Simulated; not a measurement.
# DyAu₂: what the fields show

```yaml
crystal:
  lattice:
    - [3.67246, -3.67246, 0.00000]
    - [0.00000, 0.00000, -8.98850]
    - [3.67246, 3.67246, 0.00000]
  atoms:
    - { symbol: Dy, position: [0.50000, 0.50000, 0.00000] }
    - { symbol: Dy, position: [0.00000, 0.00000, 0.00000] }
    - { symbol: Au, position: [0.00000, 0.66470, 0.00000] }
    - { symbol: Au, position: [0.50000, 0.16470, 0.00000] }
    - { symbol: Au, position: [0.50000, 0.83530, 0.00000] }
    - { symbol: Au, position: [0.00000, 0.33530, 0.00000] }
    - { symbol: Dy, position: [0.00000, 0.50000, 0.50000] }
    - { symbol: Dy, position: [0.50000, 0.00000, 0.50000] }
    - { symbol: Au, position: [0.50000, 0.66470, 0.50000] }
    - { symbol: Au, position: [0.00000, 0.16470, 0.50000] }
    - { symbol: Au, position: [0.00000, 0.83530, 0.50000] }
    - { symbol: Au, position: [0.50000, 0.33530, 0.50000] }
```

Space group I4/mmm (the run itself found Cmmm); started from the MoSi2 prototype; computed pressure about −4 GPa in this cell; the SCF solution may not be the lowest one; Hubbard U of 7 eV on Dy f only; spin-polarised.

All numbers below come from an electronic-structure code, DFT LDA+U, scalar-relativistic, plane waves, PAW.

In a PAW calculation such maps are meaningful between the atoms, not at the nuclei.

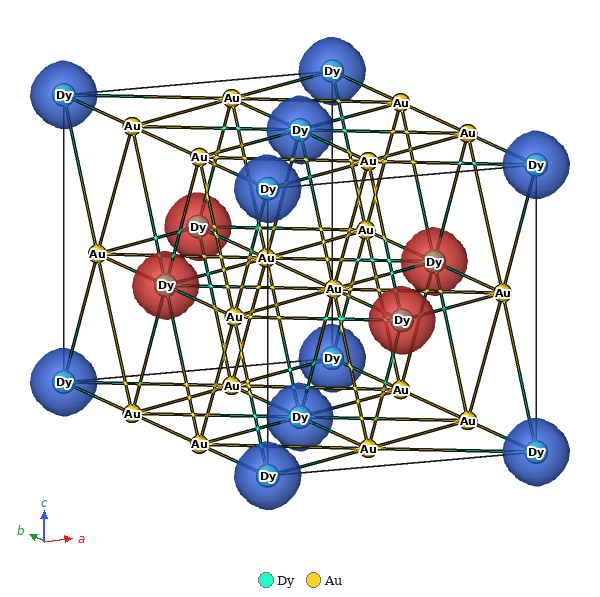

Figure 1. Isosurfaces of the magnetisation density (up minus down) at +1.5 (blue) and −1.5 e/Å³ (red), seen slightly off an axis. Sticks mark near contacts.

### Where is the spin, and how is it ordered?

The largest spin moments sit on Dy: +5.1 μB (×2) and −5.1 μB (×2) in one cell of 12 atoms: antiferromagnetic in this solution, which needn't be the ground state, with every nearest magnetic neighbour opposed. The cell of the calculation (6 atoms) carries 0.0 μB of net spin moment.

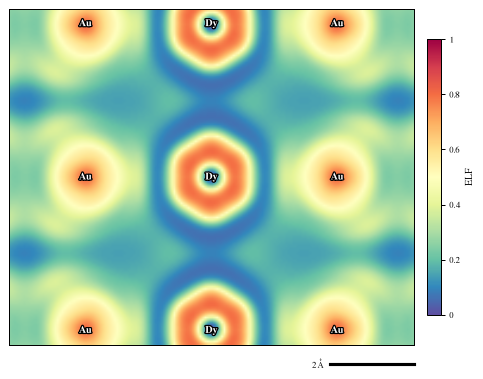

Figure 2. ELF on the (101) plane of the cell of the magnetic structure.

### What does the map show?

The plane passes through Dy and Au nuclei.
Dy–Au (3.01 Å): the ELF is about 0.20 at the midpoint (no shared electron pair shows on this line).
The features right at Dy and Au lie inside the PAW spheres, where the map follows smoothed inner orbitals and isn't to be read closely.

Time and hardware: the LDA+U single point behind this (6 atoms in its input) took 1.8 min of wall time on 4 threads of Arm Neoverse V1, with a peak memory of 2.5 GiB. Command: `dft run input.yaml --threads 4 --pin off --max-ram 9216MiB --backend cpu --events-out ev --progress --plain --runs-dir out`. The host was shared, so the time is rough. The program was a development build.
